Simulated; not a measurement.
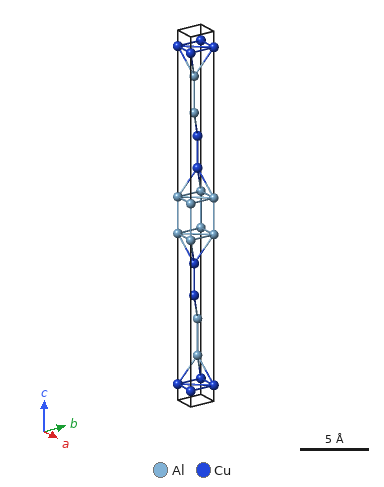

Figure: ball-and-stick view slightly off an axis. Atoms at the boundary of the conventional unit cell (the box) are drawn once for each face, edge or corner they touch. Cell: a = 2.71 Å, b = 2.71 Å, c = 28.11 Å, α = 90.00°, β = 90.00°, γ = 120.00°.

Provenance: a structure type filled with these elements by a generator (whether the compound takes this form wasn't checked). Earlier steps of the study, as a rule a relaxation of our own, may have changed the cell and positions, so they can lie some per cent off the listed ones. It went into a calculation with the program.

Notes on the structure:

Answer. The formula is AlCu. Symmetry: R-3m (No. 166), rhombohedral (trigonal R) lattice. Cell content 6 Al, 6 Cu; Z = 6. Numbers of contacts at bonding distance: Al 10 and Cu 10.

The calculation used an electronic-structure code, DFT PBE, scalar-relativistic, plane waves, PAW, with plane waves up to 420 eV, k-points about 0.15 Å⁻¹ apart, Gaussian smearing of 0.1 eV, no spin polarisation.

Classify it as metallic or gapped, with the value.

Answer. No gap: in this calculation bands cross the Fermi level.

What net charge does each kind of atom have (Bader)?

Answer. Al +0.34 e; Cu -0.34 e.

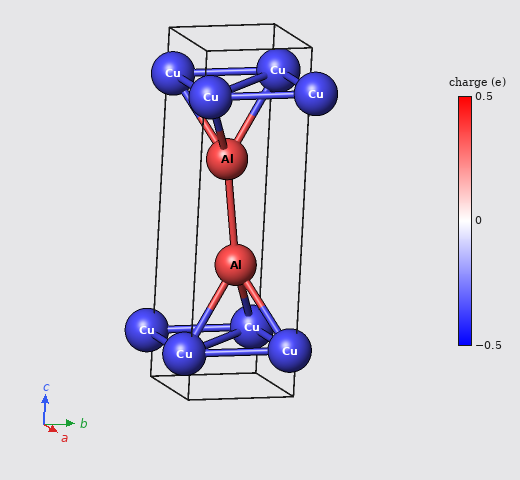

The atoms coloured by those charges. The run's cell of 4 atoms is drawn in a reduced setting, so axes and origin can differ from the first picture.

Is this an equilibrium geometry for the method given?

Answer. Yes. All forces vanish to within 0.01 eV/Å. The pressure is 0.0 GPa, close to zero.

The PBE single point behind this (4 atoms in its input) took 4.6 min (wall time) on one thread of Arm Neoverse N1, with a peak memory of 1.4 GiB. Command: `dft run input.yaml --threads 1 --pin off --max-ram 2560MiB --backend cpu --events-out ev --progress --plain --runs-dir out`. The host was shared, so the time is rough. The program was a development build.
